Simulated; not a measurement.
LaHg: geometry relaxation

The run: geometry relaxation of LaHg (2 atoms in the cell). Method and program: DFT PBEsol, scalar-relativistic, plane waves, PAW, no spin polarisation.

The structure was built on a prototype by a generator; it need not be a known phase. Figures and captions count atoms from 1; the log counts them from 0 in places.

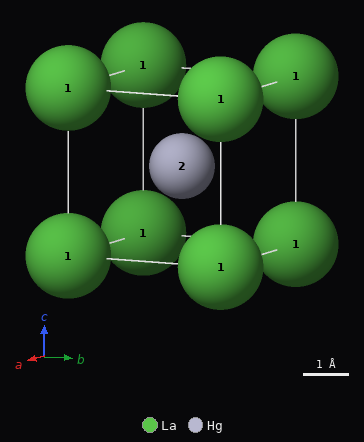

**Figure 1.** The starting structure (spheres-only view of the cell of the calculation, seen at an oblique angle; atoms are numbered from 1 in the order of the input). An atom can appear more than once, as a periodic image.

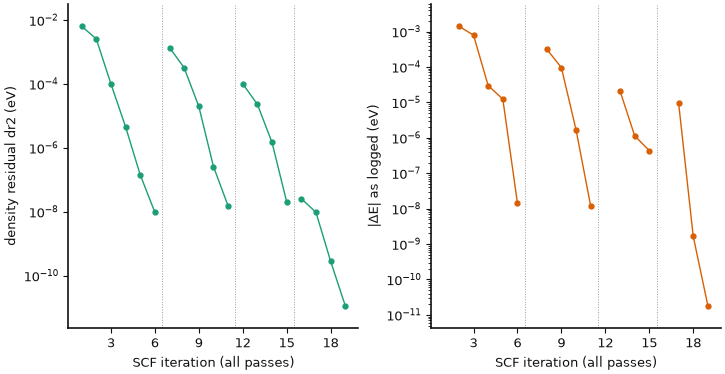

**Figure 2.** Convergence of the self-consistent field: density residual dr2 and size of the energy change against the SCF iteration. The dotted lines part the SCF passes of the relaxation: geometry steps, rejected trials and re-solves on a re-selected basis. The passes take 6, 5, 4 and 4 iterations.

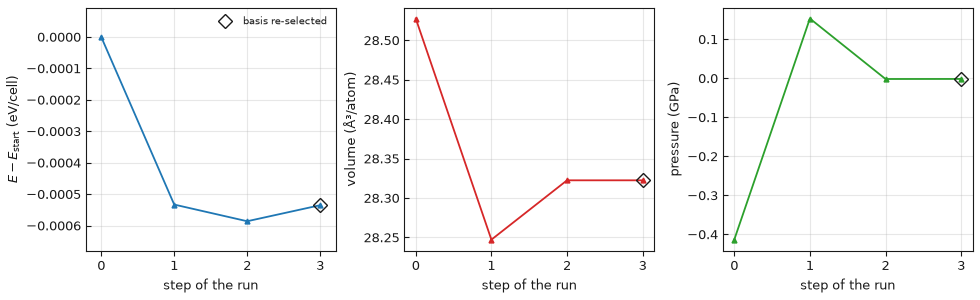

**Figure 3.** Progress of the relaxation, step by step (the first geometry is step 0 here and step 1 in the log). After 2 geometry steps the energy has fallen by 0.6 meV per cell of the calculation. All forces vanish by symmetry, so only the cell relaxes. Pressure: −0.41 GPa at the start and 0.00 GPa at the end. The atoms keep their places relative to the cell (all moves are under 0.005 Å). A last SCF at the same geometry on a re-selected plane-wave basis shifts the energy by +0.1 meV per cell of the calculation.

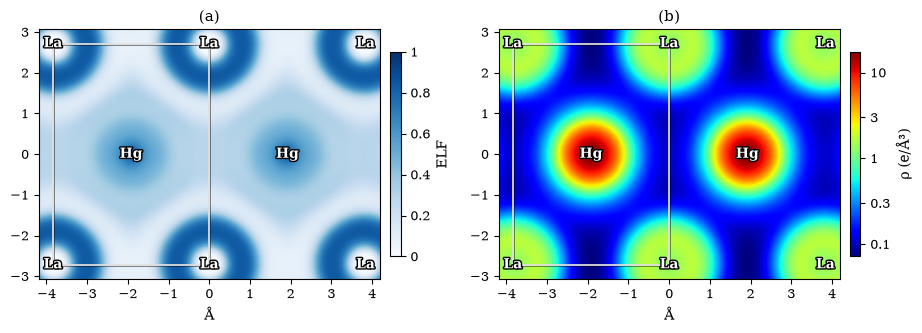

**Figure 4.** (a) ELF; (b) valence pseudo-density on the (101) plane of the conventional cell. Atoms in the plane: La and Hg. La–Hg (3.33 Å): ρ at the midpoint is about 0.15 e/Å³; the ELF is about 0.15 at the midpoint (no localised pair between them). Away from the nuclei the density in this plane falls to 0.07 e/Å³ at its lowest. The strong features right at La and Hg lie inside the PAW spheres (semicore, d or f shells) and say nothing about bonding. The fields are those of the smooth PAW valence density.

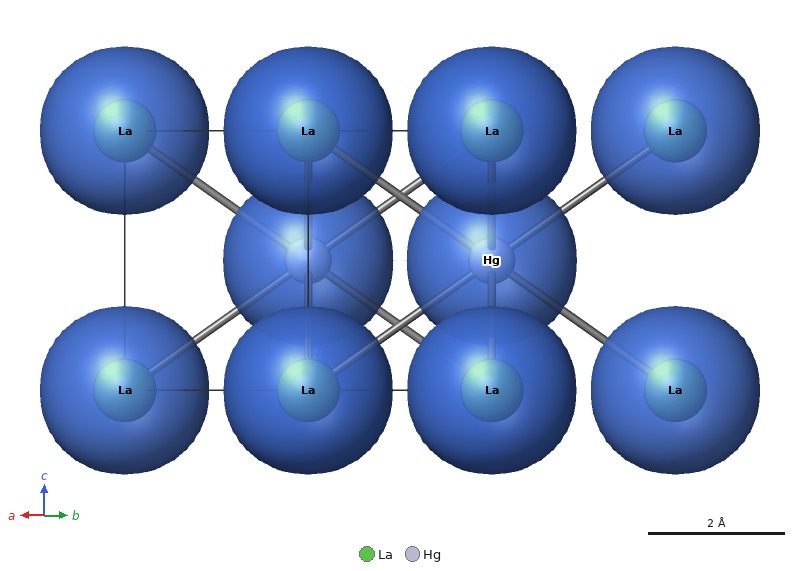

**Figure 5.** Isosurface of the valence pseudo-density at 0.3 e/Å³ (blue), seen along [110]. Sticks mark near contacts. The outline is the cell set on symmetry axes. At this value the density breaks into separate islands; it holds about 80 % of the electrons treated as valence (semicore included). It is pinched off along the La–Hg (3.33 Å) contacts. On the grid the lowest density along these lines, outside the cores, is 0.15 e/Å³ (La–Hg, 3.33 Å).

The input and output of the run follow.

### The input
```yaml
crystal:
  lattice:
    - [3.84974539, 0.0, 0.0]
    - [0.0, 3.84974539, 0.0]
    - [0.0, 0.0, 3.84974539]
  atoms:
    - { symbol: La, position: [0.0, 0.0, 0.0] }
    - { symbol: Hg, position: [0.5, 0.5, 0.5] }
basis:
  ecutwfc: 420
kpoints:
  mp_grid: { grid: [8, 8, 8] }
hamiltonian:
  xc: pbesol
scf:
  occupations: { method: gaussian, width: 0.05 }
output:
  forces: true
  stress: true
  eigenvalues: true
  write_density: true
  write_potential: true
  elf: true
  volumetric_format: npy
relax:
  adjacent_minimum: "off"
  f_tol: 0.005
  max_steps: 80
  cell: { stress_tol: 0.05 }
```

Launched with:
```bash
dft run input.yaml --threads 8 --pin off --max-ram 14336MiB --backend cpu --events-out ev --progress --plain --runs-dir out
```

### The program's output
```
Engine: dft, aarch64-unknown-linux-gnu
Pseudopotentials: kind: paw
Pseudopotential: La, paw, valence charge 11, recommended cutoff 420 eV (normal), La.paw
Pseudopotential: Hg, paw, valence charge 20, recommended cutoff 420 eV (normal), Hg.paw
Functional definition: PBEsol
  exchange = pbesol_x
  correlation = pbesol_c
Crystal: 2 atoms, lattice volume = 57.055 Å³
Basis set: ecut = 420 eV, 1141 PW (Γ), exchange–correlation on 54×54×54 points (8 copies of the dense FFT grid, shifted against one another)
Bands: 20, of which v1, the nominal top of the filled ones, is band 16 counted from 1 (15 counted from 0)
Symmetry: 48 space group operations
Space group: Pm-3m (ITA 221), of the structure as read, at distance tolerance 3.8e-5 Å
k-points: 35 of 512
Non-local potential: La, projectors of the file, l = 0: 3, l = 1: 2, l = 2: 2, l = 3: 3
Non-local potential: Hg, projectors of the file, l = 0: 3, l = 1: 2, l = 2: 2, l = 3: 1
PAW form: soft (Blöchl's): semilocal exchange-correlation on the pseudo side does not see the compensation charge
PAW frozen core: La, regenerated for the run's functional, and the local potential with it (the file was generated under x = pbe(κ = 0.804, μ = 0.2195149727645171), c = pbe(β = 0.06672455060314922))
PAW frozen core: Hg, regenerated for the run's functional, and the local potential with it (the file was generated under x = pbe(κ = 0.804, μ = 0.2195149727645171), c = pbe(β = 0.06672455060314922))
PAW one-centre angular grid: La, 590 points (default); XC on 64 Gauss nodes
PAW one-centre angular grid: Hg, 590 points (default); XC on 64 Gauss nodes
Initial density: superposition of atomic densities (neutral atoms: chi_scale 0, normalization atom), corrected by the library's trained network
Initial wavefunctions: pseudopotential atomic-orbital guess
Functional: x = pbesol(κ = 0.804, μ = 0.12345679012345678), c = pbesol(β = 0.046)
SCF iter   1: F=—  HF=-19830.372739 eV  |F-HF|=—  |Δ(HF+E_count)|=         —  Δρ=3.54e-3  dr2=6.43e-3  ethr=1.77e-3  ⟨swp⟩=3.9  Hψ=2931  notcnv=0
preconditioner: auto → Kerker (q_TF=auto, 2.465 Å⁻¹)  [metal: Δε(μ)=0.029 eV  Ē_g=10.007 eV  σ=0.050 eV  W_gap=0.31  n_scr=18 (ndim 8)  ℏωp=22.5 eV  f_vac=0.000  D(μ)=4.22/eV (n_scr^D=56)]
SCF iter   2: F=—  HF=-19830.371322 eV  |F-HF|=—  |Δ(HF+E_count)|=   1.42e-3  Δρ=1.98e-3  dr2=2.56e-3  ethr=2.07e-5  ⟨swp⟩=2.2  Hψ=1432  notcnv=0  defer=5
SCF iter   3: F=—  HF=-19830.370532 eV  |F-HF|=—  |Δ(HF+E_count)|=   7.90e-4  Δρ=3.07e-4  dr2=1.01e-4  ethr=8.27e-6  ⟨swp⟩=2.0  Hψ=989  notcnv=0  defer=5
SCF iter   4: F=—  HF=-19830.370502 eV  |F-HF|=—  |Δ(HF+E_count)|=   2.98e-5  Δρ=1.02e-4  dr2=4.56e-6  ethr=3.25e-7  ⟨swp⟩=2.0  Hψ=1179  notcnv=0  defer=5
SCF iter   5: F=—  HF=-19830.370514 eV  |F-HF|=—  |Δ(HF+E_count)|=   1.24e-5  Δρ=1.63e-5  dr2=1.43e-7  ethr=1.47e-8  ⟨swp⟩=2.3  Hψ=1225  notcnv=0  defer=5
SCF iter   6: F=-19830.370514 eV  HF=-19830.370514 eV  |F-HF|=2.65e-9  |Δ(HF+E_count)|=   1.42e-8  Δρ=4.66e-6  dr2=9.56e-9  ethr=3.23e-10  ⟨swp⟩=11.3  Hψ=4962  notcnv=0
SCF 1 converged in 6 iterations: F = -19830.370514 eV  dr2 = 9.56e-9
  greatest PAW one-centre occupation: 1.000 electrons in one spin orbital (limit 2), on the Hg atom at site 1 (counted from 0), in its partial waves of l = 0
relax step   1: F+E_penalty+E_count = -19830.37051435 eV  Δ(F+E_penalty+E_count) = +0.000e0 eV  max|allowed force component| = 1.683e-29 eV/Å  Δτ_max = 0.0000 Å  P = -0.414 GPa  Ω = 57.055 Å³  (6 SCF iters, dr2 threshold 1.00e-7 eV, accepted)
Crystal: 2 atoms, lattice volume = 56.494 Å³
Initial density: handed on by an earlier stage of this run
Initial wavefunctions: those handed on with the density
iter 1 solved again at ethr=3.26e-6 eV; its pass at ethr=3.10e-3 eV (dr2=1.01e-3 eV) is discarded
SCF iter   1: F=—  HF=-19830.371463 eV  |F-HF|=—  |Δ(HF+E_count)|=         —  Δρ=1.01e-3  dr2=1.38e-3  ethr=3.26e-6  ⟨swp⟩=2.1  Hψ=4518  notcnv=0
preconditioner: auto → Kerker (q_TF=auto, 2.469 Å⁻¹)  [metal: Δε(μ)=0.012 eV  Ē_g=10.006 eV  σ=0.050 eV  W_gap=0.14  n_scr=18 (ndim 8)  ℏωp=22.6 eV  f_vac=0.000  D(μ)=3.91/eV (n_scr^D=32)]
SCF iter   2: F=—  HF=-19830.371141 eV  |F-HF|=—  |Δ(HF+E_count)|=   3.21e-4  Δρ=4.70e-4  dr2=3.20e-4  ethr=3.26e-6  ⟨swp⟩=2.0  Hψ=928  notcnv=0
SCF iter   3: F=—  HF=-19830.371046 eV  |F-HF|=—  |Δ(HF+E_count)|=   9.56e-5  Δρ=1.53e-4  dr2=1.98e-5  ethr=1.03e-6  ⟨swp⟩=2.0  Hψ=957  notcnv=0
SCF iter   4: F=—  HF=-19830.371047 eV  |F-HF|=—  |Δ(HF+E_count)|=   1.68e-6  Δρ=2.56e-5  dr2=2.60e-7  ethr=6.38e-8  ⟨swp⟩=2.1  Hψ=1182  notcnv=0
SCF iter   5: F=-19830.371047 eV  HF=-19830.371047 eV  |F-HF|=5.19e-9  |Δ(HF+E_count)|=   1.18e-8  Δρ=5.77e-6  dr2=1.52e-8  ethr=6.45e-10  ⟨swp⟩=10.8  Hψ=5420  notcnv=0
SCF 2 converged in 5 iterations: F = -19830.371047 eV  dr2 = 1.52e-8
  Residual-converged pass: ⟨swp⟩=1.0  Hψ=841  notcnv=0  max |occ|·‖R‖ = 6.9e-9 eV (tolerance 1.0e-8 eV)  dr2=1.52e-8  dr2_onsite=3.33e-9  max |Δocc| = 6.2e-11
relax step   2: F+E_penalty+E_count = -19830.37104746 eV  Δ(F+E_penalty+E_count) = -5.331e-4 eV  max|allowed force component| = 1.270e-29 eV/Å  Δτ_max = 0.0000 Å  P = +0.153 GPa  Ω = 56.494 Å³  energy of the carried Pulay correction = +6.893e-5 eV  (5 SCF iters, dr2 threshold 2.00e-7 eV, accepted)
Crystal: 2 atoms, lattice volume = 56.645 Å³
iter 1 solved again at ethr=2.37e-7 eV; its pass at ethr=3.10e-3 eV (dr2=7.34e-5 eV) is discarded
SCF iter   1: F=—  HF=-19830.371123 eV  |F-HF|=—  |Δ(HF+E_count)|=         —  Δρ=2.73e-4  dr2=1.01e-4  ethr=2.37e-7  ⟨swp⟩=2.2  Hψ=4563  notcnv=0
preconditioner: auto → Kerker (q_TF=auto, 2.468 Å⁻¹)  [metal: Δε(μ)=0.021 eV  Ē_g=10.032 eV  σ=0.050 eV  W_gap=0.23  n_scr=18 (ndim 8)  ℏωp=22.6 eV  f_vac=0.000  D(μ)=4.07/eV (n_scr^D=32)]
SCF iter   2: F=—  HF=-19830.371101 eV  |F-HF|=—  |Δ(HF+E_count)|=   2.12e-5  Δρ=1.27e-4  dr2=2.30e-5  ethr=2.37e-7  ⟨swp⟩=2.0  Hψ=936  notcnv=0
SCF iter   3: F=—  HF=-19830.371100 eV  |F-HF|=—  |Δ(HF+E_count)|=   1.15e-6  Δρ=4.08e-5  dr2=1.47e-6  ethr=7.43e-8  ⟨swp⟩=2.0  Hψ=990  notcnv=0
SCF iter   4: F=-19830.371100 eV  HF=-19830.371100 eV  |F-HF|=3.08e-9  |Δ(HF+E_count)|=   4.33e-7  Δρ=7.26e-6  dr2=2.04e-8  ethr=1.89e-10  ⟨swp⟩=8.5  Hψ=5209  notcnv=0
SCF 3 converged in 4 iterations: F = -19830.371100 eV  dr2 = 2.04e-8
relax step   3: F+E_penalty+E_count = -19830.37109982 eV  Δ(F+E_penalty+E_count) = -5.235e-5 eV  max|allowed force component| = 2.761e-30 eV/Å  Δτ_max = 0.0000 Å  P = -0.002 GPa  Ω = 56.645 Å³  energy of the carried Pulay correction = +5.036e-5 eV  (4 SCF iters, dr2 threshold 5.87e-8 eV, accepted)
Initial wavefunctions: pseudopotential atomic-orbital guess (no wavefunctions were taken with the density)
iter 1 solved again at ethr=5.08e-9 eV; its pass at ethr=3.10e-3 eV (dr2=1.57e-6 eV) is discarded
SCF iter   1: F=—  HF=-19830.371039 eV  |F-HF|=—  |Δ(HF+E_count)|=         —  Δρ=1.23e-5  dr2=2.56e-8  ethr=5.08e-9  ⟨swp⟩=4.5  Hψ=5529  notcnv=0
preconditioner: auto → Kerker (q_TF=auto, 2.468 Å⁻¹)  [metal: Δε(μ)=0.019 eV  Ē_g=10.025 eV  σ=0.050 eV  W_gap=0.22  n_scr=18 (ndim 8)  ℏωp=22.6 eV  f_vac=0.000  D(μ)=4.05/eV (n_scr^D=32)]
SCF iter   2: F=—  HF=-19830.371049 eV  |F-HF|=—  |Δ(HF+E_count)|=   9.80e-6  Δρ=6.84e-6  dr2=9.54e-9  ethr=8.26e-11  ⟨swp⟩=2.1  Hψ=1190  notcnv=0
SCF iter   3: F=—  HF=-19830.371049 eV  |F-HF|=—  |Δ(HF+E_count)|=   1.66e-9  Δρ=6.91e-7  dr2=2.82e-10  ethr=3.08e-11  ⟨swp⟩=2.1  Hψ=951  notcnv=0
SCF iter   4: F=-19830.371049 eV  HF=-19830.371049 eV  |F-HF|=0.00e0  |Δ(HF+E_count)|=  1.82e-11  Δρ=1.85e-7  dr2=1.14e-11  ethr=1.00e-12  ⟨swp⟩=5.6  Hψ=3810  notcnv=0
SCF 4 converged in 4 iterations: F = -19830.371049 eV  dr2 = 1.14e-11
relax step   4: F+E_penalty+E_count = -19830.37104911 eV  Δ(F+E_penalty+E_count) = +5.071e-5 eV  max|allowed force component| = 1.841e-30 eV/Å  Δτ_max = 0.0000 Å  P = -0.002 GPa  Ω = 56.645 Å³  stress off target by 1.58e-3 GPa  SCF on the basis re-selected at this cell (its energy is not comparable with the rows above)  (4 SCF iters)
basis re-selected at this cell: Δ(F+E_penalty+E_count) = +5.071e-5 eV, ΔP = +0.000 GPa vs the last step (what re-selecting the basis moved, of the pressure what is left beyond the Pulay correction that the steps carried, after the strain that the cell walked since its last selection, with what the two solves' SCF thresholds leave and, on support functions, any second-order correction that the steps lacked; it is no measure of the basis error at this ecutwfc). This SCF's stress stands 1.58e-3 GPa from its target on what of the cell is left free (relax.cell.stress_tol is 5.00e-2 GPa) and its largest allowed force component is 1.84e-30 eV/Å (relax.f_tol is 5.00e-3 eV/Å): within both
SCF converged after 4 iterations
Free energy (F): -19830.371049 eV
Harris-Foulkes:  -19830.371049 eV  (|F-HF|=0.00e0)
Internal energy: -19830.365987 eV  (E = F + TS)
E sigma→0 (E₀):  -19830.368518 eV
Entropy (-TS):   -0.005063 eV (-2.531 meV/atom)
Fermi energy:    13.745174 eV
--- Per-component energies (eV) ---
  E_band       = -438.655339
  E_kinetic    = 796.878482
  E_local      = -3269.893727  (includes V_loc(G=0)·N_el)
  E_nonlocal   = 170.934644
  E_hartree    = 1390.758256
  E_xc         = -358.393244
  E_vxc        = -410.397397  (∫ρ·V_xc dr)
  E_paw        = -15128.393982  (= ΣΔE_a)
  E_vpaw       = -507.694761  (= ΣTr[D̂ρ^β])
  E_aug_tail   = 0.000879  (compensation charges beyond the density's cutoff)
  E_ewald      = -3432.755456
  E_core_change = 0.498161  (= ΣΔE_core)
  E_smearing   = -0.005063  (= −TS)
  E_closure    = -0.000000  (closes the sum)
  Σ components = -19830.371049   (vs F -19830.371049, Δ=0.00e0)
--- Forces (eV/Å), atoms counted from 1 ---
  atom   1  La     0.00000000    -0.00000000    -0.00000000
  atom   2  Hg    -0.00000000    -0.00000000     0.00000000
  max |Σ_I F_I| component: 3.68e-30 eV/Å
--- Stress (GPa, compression-positive) ---
       -0.001577      -0.000000       0.000000
       -0.000000      -0.001577      -0.000000
        0.000000      -0.000000      -0.001577
  P = ⅓ Tr σ = -0.0016 GPa (-0.016 kbar)
--- Band table (eV; the first three rows and the last of 35) ---
  k-point 0: bands = ["-101.6572", "-50.0150", "-50.0150", "-50.0150", "-19.2993", "-2.7139", "-2.7139", "-2.7139", "6.1533", "6.1533", "6.5990", "6.5990", "6.5990", "6.6710", "13.6851", "13.6851", "15.2003", "15.2003", "15.2003", "15.3081"]
  k-point 1: bands = ["-101.6572", "-50.0152", "-50.0150", "-50.0150", "-19.2914", "-2.8298", "-2.7074", "-2.7074", "6.1711", "6.2293", "6.5973", "6.5973", "6.6046", "6.9178", "13.6640", "13.7363", "15.0624", "15.1769", "15.1769", "15.2977"]
  k-point 2: bands = ["-101.6572", "-50.0157", "-50.0149", "-50.0149", "-19.2724", "-3.0946", "-2.6919", "-2.6919", "6.2145", "6.4087", "6.5945", "6.5945", "6.6181", "7.5973", "13.2260", "13.6110", "14.9885", "15.0575", "15.0575", "15.2725"]
  k-point 34: bands = ["-101.6572", "-50.0161", "-50.0161", "-50.0161", "-19.1471", "-3.2204", "-3.2204", "-3.2204", "6.5614", "6.5614", "6.5614", "6.9550", "6.9550", "10.9733", "11.5492", "11.5492", "11.5492", "15.3405", "15.3405", "15.3405"]
--- Relaxed structure (3 steps of the walk, 3 accepted, 1 SCFs on fresh bases) ---
  F+E_penalty+E_count = -19830.37104911 eV   max|allowed force component| = 1.841e-30 eV/Å   (the final SCF, on the basis selected at the relaxed cell)
  cell:  # Å, volume = 56.6450 Å³
    - [3.8404946256013486, 7.864213939581212e-34, -3.530871564709932e-34]
    - [8.185202263645752e-34, 3.8404946256013486, 0.0]
    - [-3.530871564709932e-34, 0.0, 3.8404946256013486]
  atoms:
    - { symbol: La, position: [-3.335164189282217e-35, -3.1267164274471616e-36, -2.0844776182974755e-36] }
    - { symbol: Hg, position: [0.5, 0.5, 0.5] }
```

### Trajectory as extended XYZ (Å, eV, eV/Å), 4 frames, from step=1 to step=4
```
2
Lattice="3.8497 0.0000 0.0000 0.0000 3.8497 0.0000 0.0000 0.0000 3.8497" Properties=species:S:1:pos:R:3:forces:R:3 step=1 energy=-19830.37051 pressure_GPa=-0.41
La    0.0000    0.0000    0.0000    0.0000   0.0000   0.0000
Hg    1.9249    1.9249    1.9249    0.0000   0.0000   0.0000
2
Lattice="3.8371 0.0000 0.0000 0.0000 3.8371 0.0000 0.0000 0.0000 3.8371" Properties=species:S:1:pos:R:3:forces:R:3 step=2 energy=-19830.37105 pressure_GPa=0.15
La    0.0000    0.0000    0.0000    0.0000   0.0000   0.0000
Hg    1.9185    1.9185    1.9185    0.0000   0.0000   0.0000
2
Lattice="3.8405 0.0000 0.0000 0.0000 3.8405 0.0000 0.0000 0.0000 3.8405" Properties=species:S:1:pos:R:3:forces:R:3 step=3 energy=-19830.37110 pressure_GPa=-0.00
La    0.0000    0.0000    0.0000    0.0000   0.0000   0.0000
Hg    1.9202    1.9202    1.9202    0.0000   0.0000   0.0000
2
Lattice="3.8405 0.0000 0.0000 0.0000 3.8405 0.0000 0.0000 0.0000 3.8405" Properties=species:S:1:pos:R:3:forces:R:3 step=4 energy=-19830.37105 pressure_GPa=-0.00
La    0.0000    0.0000    0.0000    0.0000   0.0000   0.0000
Hg    1.9202    1.9202    1.9202    0.0000   0.0000   0.0000
```

### Results in brief

| quantity | value |
| --- | --- |
| outcome | converged |
| space group (tolerance 0.01 Å) | Pm-3m (221) |
| electrons treated | 31 |
| free energy | −19830.3710 eV |
| Fermi energy | 13.745 eV |
| gap on the k-point mesh | none (metallic) |
| pressure | 0.00 GPa |
| final volume | 56.64 Å³ |
| largest force (length of the vector) at the end | under 0.001 eV/Å |
| final cell | a = 3.840 Å, b = 3.840 Å, c = 3.840 Å, α = 90.00°, β = 90.00°, γ = 90.00° |
| hardware | 8 threads of Arm Neoverse V2, 24 GiB of memory available, shared host |
| wall time | 1.7 s (CPU time 10 s) |
| peak memory | 0.44 GiB |

### Remarks

Spin–orbit coupling is left out, which matters for Hg.
